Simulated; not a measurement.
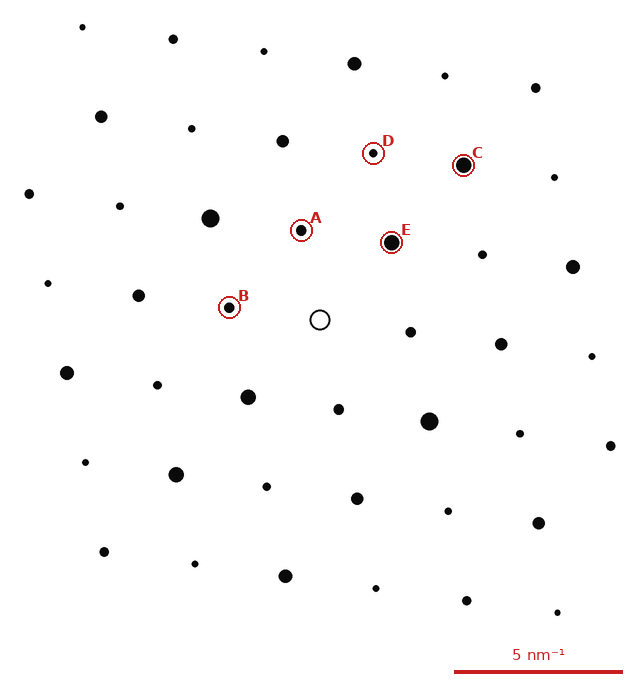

Kinematic zone-axis pattern, calculated for 300 keV electrons with B = 0.5 Å². The zone axis points towards the electron source and the pattern is seen from the source side.

The sample is Hf₂Ge, space group Fm-3m (No. 225), a = 6.34 Å. Structure: the end point of a relaxation with the program, DFT, PAW plane waves, r2scan; the starting structure was generated, so it need not be a known form of this composition.

Spot A is indexed -1 1 -1 and spot B -1 1 1.

### What are the indices of the remaining marked spots?

C = 2A − 2B = 0 0 -4 (d = 1.586 Å). D = 2A − B = -1 1 -3 (d = 1.912 Å). E = A − B = 0 0 -2 (d = 3.171 Å).

### Give [uvw].

The cross product of A and B is parallel to [110]; every spot obeys hu + kv + lw = 0.

The run behind this (3 atoms in its input) needed 47 s of wall time on 2 threads of Arm Neoverse V1, with a peak memory of 0.66 GiB. The host was shared, so the time is rough. The program was a development build.
